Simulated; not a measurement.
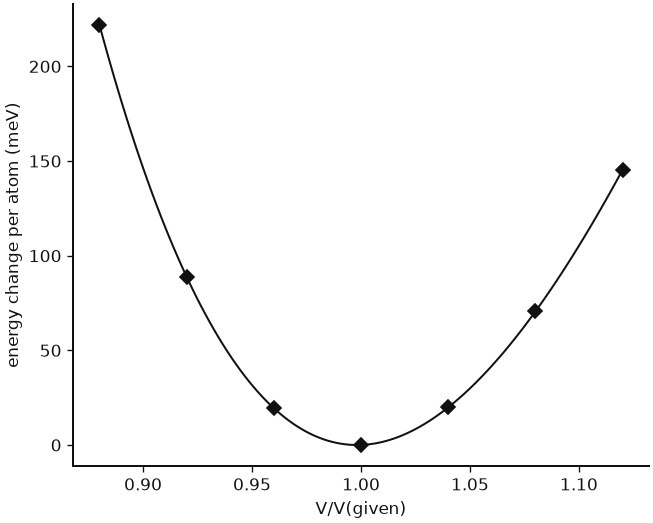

Plotted: energy change per atom against V/V(given) for Rh, space group Im-3m (No. 229).

Cell as given: a = 2.605 Å, b = 2.605 Å, c = 2.605 Å, α = 109.47°, β = 109.47°, γ = 109.47°; 1 atom.

How it was computed, with an electronic-structure code: plane-wave DFT, scalar-relativistic PAW made under PBE with cores redone for the functional, no dispersion; the given relaxed cell is scaled uniformly, energy at zero smearing counts from the unscaled cell, pressure at the given Fermi-Dirac smearing is positive in compression. Level: LDA, no spin polarisation.

| setting | value |
| --- | --- |
| wave cutoff | 420 eV |
| smearing width | 0.1 eV |
| k mesh | 16×16×16 |

V(given) is 13.61 Å³/atom.

This calculation gives: equilibrium volume 13.59 Å³/atom and bulk modulus 290 GPa.

Now the level changes from LDA to revPBE, each curve being scaled from that level's own relaxed cell. What happens?

The equilibrium volume rises from 13.59 to 14.67 Å³/atom (+7.9 %) and the bulk modulus falls from 290 to 220 GPa (−24 %). As usual, the local density approximation binds more tightly than this gradient-corrected functional.

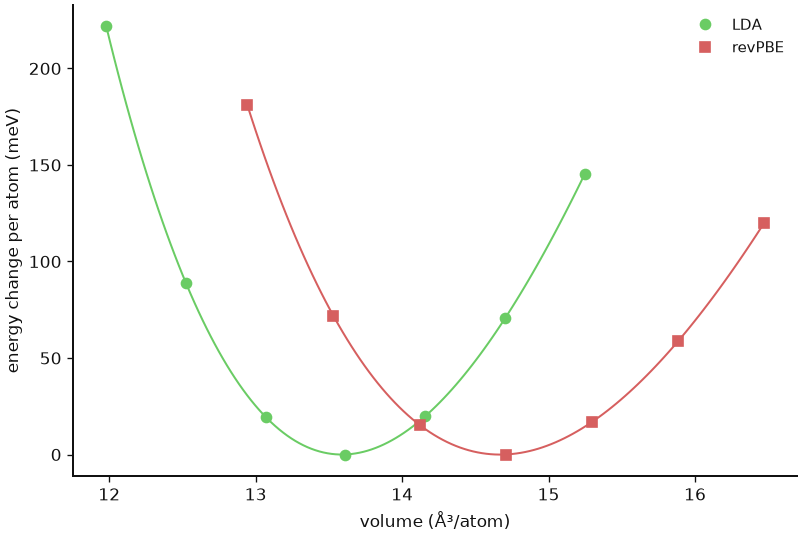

The two results together.

V0 and the bulk modulus come from third-order Birch–Murnaghan fits.

Time and hardware: 14 timed runs behind this needed 0.81 to 1.7 s of wall time each (median 0.89 s), on 2 threads of Arm Neoverse V2 (where recorded). Some hosts were shared, so the times are rough. The program was a development build.
